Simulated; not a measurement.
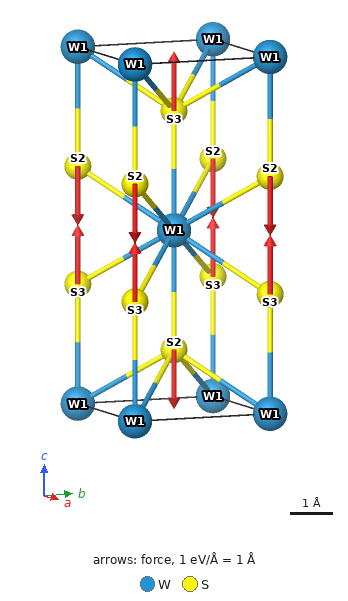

Starting geometry of crystalline WS2 (built on the MoSi2 (C11b)_139 type) (coarse preliminary run) with the computed forces as red arrows. A ball-and-stick model of the conventional cell (2 times the calculation's cell), seen slightly off an axis. Lengths and directions refer to the drawn axes.

Case: MoSi2 (C11b) type (I4/mmm, No. 139).

Level of theory: DFT PBE, scalar-relativistic, plane waves, PAW. (plane-wave cutoff 420 eV; k-point mesh 6 × 6 × 6; occupations gaussian; smearing width 0.1 eV; no spin polarisation; cell and atoms relaxed; force threshold 0.04 eV/Å; at most 70 steps)

> Is this structure relaxed? If not, where do the atoms go?

It isn't relaxed: the largest force vector, on S atoms, is 1.46 eV/Å. The atoms end up moving mostly along the starting forces (cosine between the two patterns 1.00). Over 15 accepted moves (17 points after the start) the energy falls by 1134 meV per atom. Largest force component: 1.5 eV/Å at the start, 0.011 eV/Å at the end. Pressure: −24.46 GPa at the start and 0.13 GPa at the end. At 2 points the geometry stayed and the basis and grid were re-selected for the new cell (energy shift of 19.8 meV per atom at most each time). The largest moves relative to the cell, 0.66 Å, are those of S2 and S3. S3 goes along +c. W stays in place. Cell: a = b 3.574 → 2.960 Å (−17.2 %), c 8.769 → 12.797 Å (+45.9 %). Volume +0.1 %. Among the contacts that change: W1–S2 2.937 → 4.942 Å, S2–S3 2.934 → 4.066 Å, W1–W1 3.574 → 2.960 Å, W1–S2 (another image) 2.912 → 2.550 Å. Bonds break: W1–S2 (2.94 → 4.94 Å), W1–S3 (2.94 → 4.94 Å). Among the angles between lasting bonds that change: W1–S3–W1 120.4° → 110.3°, W1–S3–W1 75.7° → 71.0°. The space group stays I4/mmm (No. 139).

Timing: the PBE cell relaxation behind this (3 atoms in its input) took 48 s of wall time on one thread of Intel Xeon Platinum 8259CL (Skylake/Cascade Lake), with a peak memory of 0.39 GiB. Command: `dft run input.yaml --threads 1 --pin off --max-ram 2560MiB --backend cpu --events-out ev --progress --plain --runs-dir out`. The host was shared, and the program was a development build.
